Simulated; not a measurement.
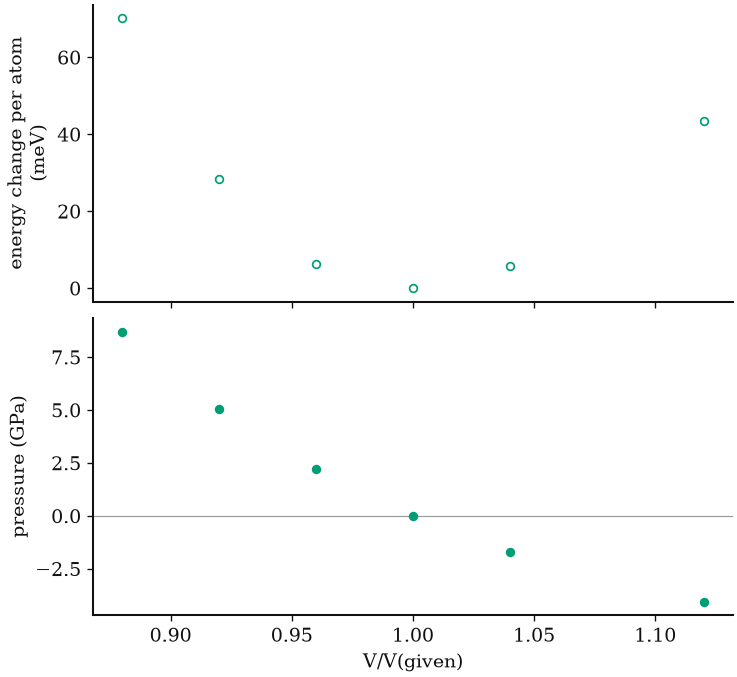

The figure shows the energy change per atom and pressure against V/V(given) for In, space group P6_3/mmc (No. 194).

Cell as given: a = 3.273 Å, b = 3.273 Å, c = 5.329 Å, α = 90.00°, β = 90.00°, γ = 120.00°; 2 atoms.

Computed with an electronic-structure code: plane-wave DFT, scalar-relativistic PAW made under PBE with cores redone for the functional, no dispersion; the given relaxed cell is scaled uniformly, energy at zero smearing counts from the unscaled cell, pressure at the given Fermi-Dirac smearing is positive in compression. Level: LDA, no spin polarisation.

```
       setting    value
   wave cutoff   420 eV
smearing width   0.1 eV
        k mesh  12×12×7
```

V(given) is 24.73 Å³/atom.

The point at V/V(given) 1.08 is left out of the plot. What does the calculation give there?

| V/V(given) | energy change per atom (meV) | pressure (GPa) |
| --- | --- | --- |
| 1.08 | 20.98 | −3.03 |

Run times: 7 timed runs behind this (inputs of 2 atoms) took 1.3 to 1.9 s of wall time each (median 1.4 s), on 2 threads of Arm Neoverse V2. The hosts were shared with other jobs. The program was a development build.
